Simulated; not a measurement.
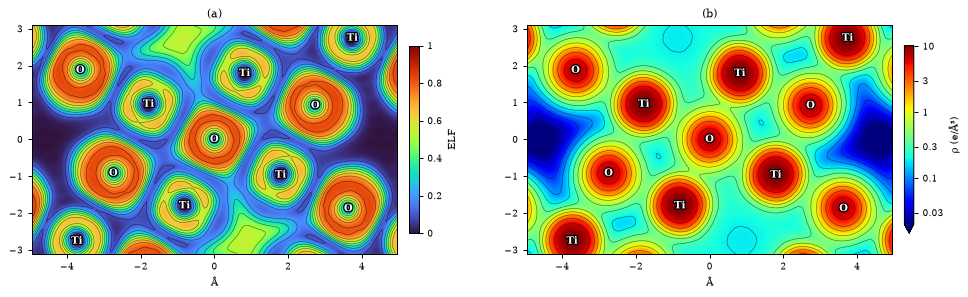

Figure. TiO. (a) ELF; (b) valence charge density (pseudo) on the (010) plane of the conventional cell.

Space group C2/m; computed pressure about 10 GPa in this cell; the program warned that a starting moment wasn't kept; spin-polarised, but the moments vanished.

These are results of DFT, PBE, plane-wave PAW, default files, scalar-relativistic, not measurements.

In a PAW calculation such maps are meaningful between the atoms, not at the nuclei.

The calculation's input:

```
crystal:
  lattice:
    - [4.6068841548, -2.0430100824, 0.0]
    - [4.6068841548, 2.0430100824, 0.0]
    - [-1.7397212373, 0.0, 5.5076337027]
  atoms:
    - { symbol: Ti, position: [0.0, 0.0, 0.5], spin: 2.0 }
    - { symbol: Ti, position: [0.3384191196, 0.3384191196, 0.1740446466], spin: 2.0 }
    - { symbol: Ti, position: [0.6615808804, 0.6615808804, 0.8259553534], spin: 2.0 }
    - { symbol: Ti, position: [0.3513788168, 0.3513788168, 0.6751117811], spin: 2.0 }
    - { symbol: Ti, position: [0.6486211832, 0.6486211832, 0.3248882189], spin: 2.0 }
    - { symbol: O, position: [0.1716046573, 0.1716046573, 0.3444950002] }
    - { symbol: O, position: [0.8283953427, 0.8283953427, 0.6555049998] }
    - { symbol: O, position: [0.1729816481, 0.1729816481, 0.8312988004] }
    - { symbol: O, position: [0.8270183519, 0.8270183519, 0.1687011996] }
    - { symbol: O, position: [0.5, 0.5, 0.0] }
magnetization:
  spin_polarized: true
kpoints:
  mp_grid: { grid: [10, 10, 7] }
scf:
  occupations: { method: fermi_dirac, width: 0.05 }
hamiltonian:
  xc: pbe
  pseudopotentials: { kind: paw }
output:
  forces: true
  stress: true
  populations: true
  efg:
    quadrupole_moments_barn: { Ti: 0.247, O: -0.02558 }
    contact_densities: true
  write_density: true
  write_potential: true
  elf: true
  volumetric_format: npy
relax:
  f_tol: 0.02
  max_steps: 60
```

Launched as:

```sh
dft run input.yaml --threads 4 --pin off --max-ram 8192MiB --backend cpu --events-out ev --progress --plain --runs-dir out
```

Below, planes, directions and counts refer to the conventional cell (a = 9.21 Å, b = 4.09 Å, c = 5.78 Å, α = 90.00°, β = 107.53°, γ = 90.00°).

The fields are those of the relaxed geometry.

### Read the bonding off the picture.

The plane passes through Ti and O nuclei.
Ti–O (1.97 Å): the density is about 0.63 e/Å³ at the midpoint; the ELF peaks at about 0.80 in the valence shell of O, 0.6 Å from its nucleus, and is about 0.15 at the midpoint; no localised pair shows between them.
Ti–Ti (2.74 Å): ρ at the midpoint is about 0.25 e/Å³; the ELF is about 0.25 at the midpoint (no shared electron pair shows on this line).
Ti–O (2.06 Å): the density is about 0.5 e/Å³ at the midpoint; the ELF peaks at about 0.85 in the valence shell of O, 0.6 Å from its nucleus, and is about 0.15 at the midpoint; no localised pair shows between them.
Ti–O (2.09 Å): ρ at the midpoint is about 0.47 e/Å³; the ELF peaks at about 0.80 in the valence shell of O, 0.6 Å from its nucleus, and is about 0.10 at the midpoint: no localised pair shows between them.
Ti–O (2.10 Å): ρ at the midpoint is about 0.47 e/Å³; the ELF peaks at about 0.80 in the valence shell of O, 0.6 Å from its nucleus, and is about 0.10 at the midpoint (no localised pair shows between them).
Between the atoms the lowest density in this plane is 0.01 e/Å³.
The features right at Ti lie inside the PAW spheres, where the map follows smoothed inner orbitals and isn't to be read closely.

### Metal or insulator at this level of theory?

It has no gap at the Fermi level in this calculation; for some compounds with open d or f shells that is a failure of the functional, or of the magnetic order tried, and not a property.

Run time: the run behind this (10 atoms in its input) needed 1.9 min (wall time) on 4 threads of Intel Xeon 6975P-C (Granite Rapids), with a peak memory of 2.2 GiB. The host was shared, and the program was a development build.
